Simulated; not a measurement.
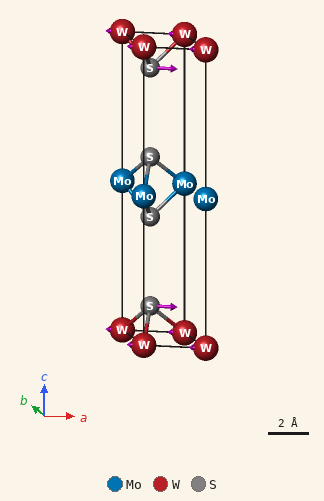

One vibrational mode of a crystal of MoWS$_{4}$ (a generated structure) at the zone centre. The purple arrows are the displacements of the atoms (eigenvector over the root of the mass), of arbitrary overall length and sign. Style: ball-and-stick. Shown: the cell of the calculation, slightly off an axis.

These are results of DFT PBE, scalar-relativistic, plane waves, PAW, not measurements.

The input:
```yaml
crystal:
  lattice:
    - [3.1862700104, 0.0, 0.0]
    - [-1.5931350052, 2.7593907724, 0.0]
    - [0.0, 0.0, 15.5868777116]
  atoms:
    - { symbol: Mo, position: [0.0, 0.0, 0.5] }
    - { symbol: W, position: [0.0, 0.0, 0.0] }
    - { symbol: S, position: [0.3333333333, 0.6666666667, 0.1008297037] }
    - { symbol: S, position: [0.3333333333, 0.6666666667, 0.6002259961] }
    - { symbol: S, position: [0.3333333333, 0.6666666667, 0.3997740039] }
    - { symbol: S, position: [0.3333333333, 0.6666666667, 0.8991702963] }
basis:
  ecutwfc: 420
kpoints:
  mp_grid: { grid: [12, 12, 2] }
hamiltonian:
  xc: pbe
scf:
  occupations: { method: fixed }
output:
  eigenvalues: true
phonons:
  method: dfpt
  dielectric: true
  rigid_motions: translations
  eigenvectors: true
  qmesh: [3, 3, 1]
  temperatures: { t_max: 1000, t_step: 100 }
  qpath:
    path:
      - [[0.0, 0.0, 0.0], [0.5, 0.0, 0.0], [0.33333333, 0.33333333, 0.0], [0.0, 0.0, 0.0], [0.0, 0.0, 0.5], [0.5, 0.0, 0.5], [0.33333333, 0.33333333, 0.5], [0.0, 0.0, 0.5]]
      - [[0.5, 0.0, 0.5], [0.5, 0.0, 0.0]]
      - [[0.33333333, 0.33333333, 0.5], [0.33333333, 0.33333333, 0.0]]
    npoints: 8
```

Launched with:
```bash
dft run input.yaml --threads 1 --pin off --max-ram 2560MiB --backend cpu --events-out ev --progress --plain --runs-dir out
```

Frequencies are those without the non-analytic (LO–TO) term.

**Describe the mode and give its frequency.**

This is the E′ mode (doubly degenerate; one member of the set is drawn) at 10.3 THz, optical level 5 of 10, counted from below, infrared- and Raman-active by symmetry. The Mo atoms stay at rest; the kinetic energy is shared as S 74 %, W 26 %. Its infrared intensity is 0.24 (D/Å)²/amu for the set.

Limits of the set-up: without a dispersion correction the spacing of layers or molecules that only dispersion holds together is unreliable.

Time and hardware: the PBE phonon run behind this took 15 min of wall time on one thread of Intel Xeon 6975P-C (Granite Rapids), with a peak memory of 1.8 GiB. The host was shared with other jobs. The program was a development build.
